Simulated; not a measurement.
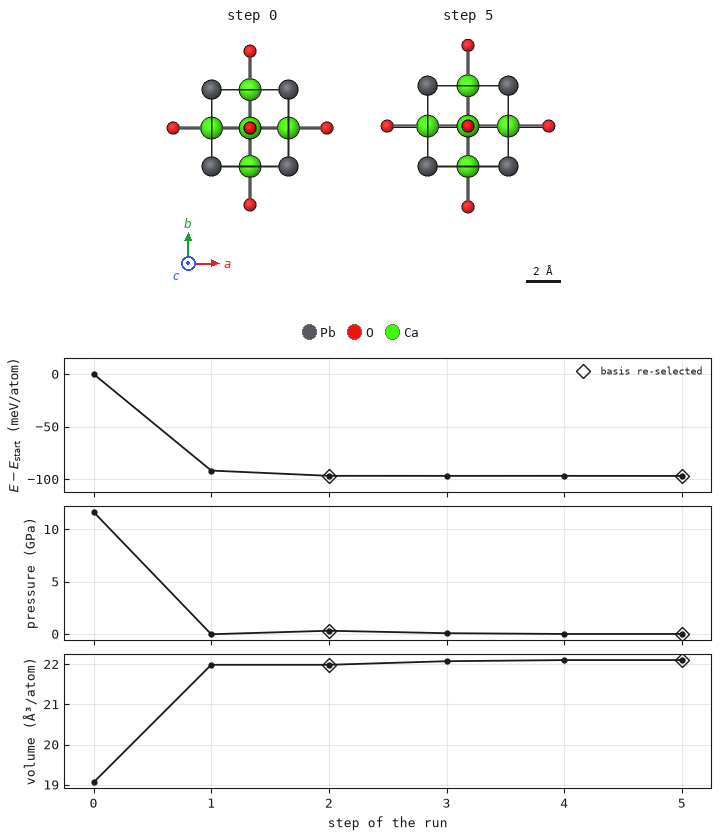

First and last geometry of a relaxation of solid Ca₃PbO (built on the antiperovskite type), with the history of the run. Style: ball-and-stick. Shown: the cell of the calculation, along the c axis.

Computed with DFT, PBEsol, plane waves, PAW.

Input
```yaml
crystal:
  lattice:
    - [4.56759032, 0.0, 0.0]
    - [0.0, 4.56759032, 0.0]
    - [0.0, 0.0, 4.56759032]
  atoms:
    - { symbol: Pb, position: [0.0, 0.0, 0.0] }
    - { symbol: O, position: [0.5, 0.5, 0.5] }
    - { symbol: Ca, position: [0.5, 0.5, 0.0] }
    - { symbol: Ca, position: [0.5, 0.0, 0.5] }
    - { symbol: Ca, position: [0.0, 0.5, 0.5] }
kpoints:
  mp_grid: { grid: [6, 6, 6] }
hamiltonian:
  xc: pbesol
scf:
  occupations: { method: fermi_dirac, width: 0.03 }
relax:
  f_tol: 0.01
  cell: {}
  max_steps: 120
```

Launched with:
```bash
dft run input.yaml --threads 2 --pin off --max-ram 29491MiB --backend cpu --events-out ev --progress --plain --runs-dir out
```

> Read the history and describe the run.

It converged. No atom moves by more than 0.005 Å relative to the cell. The drawn cell changes as follows: a = b = c 4.568 → 4.799 Å (+5.1 %); the volume changes by +16.0 %. Among the contacts that change: Ca3–Ca4 3.230 → 3.393 Å, O2–Ca3 2.284 → 2.399 Å. The space group stays Pm-3m (No. 221). After 3 accepted moves (5 points after the start) the energy has fallen by 96.9 meV per atom. All forces vanish by symmetry, so only the cell relaxes. Pressure: 11.65 GPa at the start and 0.00 GPa at the end. The SCF was repeated twice at an unchanged geometry on a basis and grid sized afresh for the cell, which shifted the energy by 5.0 meV per atom at most. The run took 7.3 s on 2 threads of AMD EPYC 7R13 Processor (Zen 3), on a shared host, peak memory 0.55 GiB.

| step | E − E(0), meV/atom | pressure, GPa | volume, Å³/atom | note |
| --- | --- | --- | --- | --- |
| 0 | 0.00 | 11.65 | 19.059 |  |
| 1 | -91.80 | -0.03 | 21.984 |  |
| 2 | -96.79 | 0.31 | 21.984 | same geometry, new basis |
| 3 | -96.83 | 0.07 | 22.073 |  |
| 4 | -96.81 | 0.00 | 22.101 |  |
| 5 | -96.91 | 0.00 | 22.101 | same geometry, new basis |
